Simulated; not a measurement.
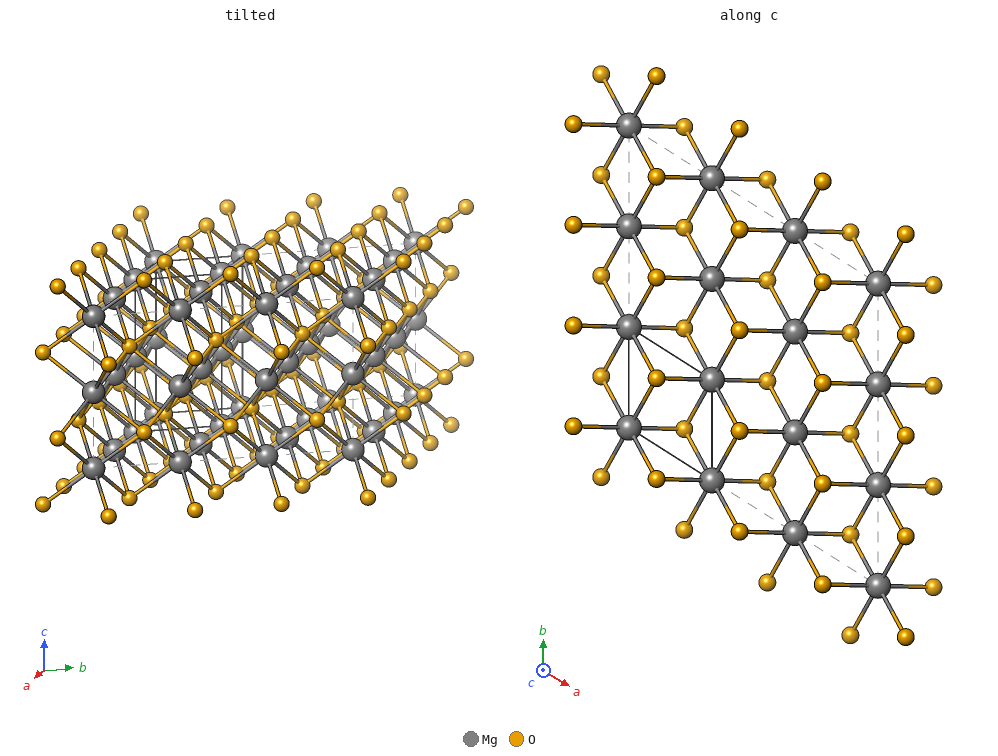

Drawn in the ball-and-stick manner and seen slightly off an axis and along the c axis. The picture spans 3×3×1 cells, one unit cell being drawn with solid lines. Some neighbours outside the box are added.

MgO, a = 2.92 Å, b = 2.99 Å, c = 5.09 Å, α = 90.00°, β = 90.00°, γ = 122.39°.

Theory: DFT, PBE, plane waves, PAW. Numerical settings: cutoff 420 eV, k-point mesh 12×12×6, Fermi-Dirac smearing of 0.02 eV, no spin polarisation.

Q: Is the electronic structure metallic or gapped?

A: An insulator at this level, with a gap of 4.32 eV, direct.

Q: Under what pressure is the structure?

A: The computed pressure is 6.1 GPa (compressed: it would expand). The stress isn't hydrostatic: its largest component is 7.3 GPa in size.

The cell started as a structure type filled with these elements by a generator (whether the compound takes this form wasn't checked). The cell was then strained or its atoms displaced on purpose. A calculation with the program used it as input.

At this level of theory the run's own cell isn't at rest (compressed, at 6 GPa), so its distances can differ from those at equilibrium, the more so the softer the solid.

The PBE single point behind this (4 atoms in its input) took 6.3 s of wall time on 4 threads of Arm Neoverse N1, with a peak memory of 0.44 GiB. Command: `dft run input.yaml --threads 4 --pin off --max-ram 3686MiB --backend cpu --events-out ev --progress --plain --runs-dir out`. The host was shared, and the program was a development build.
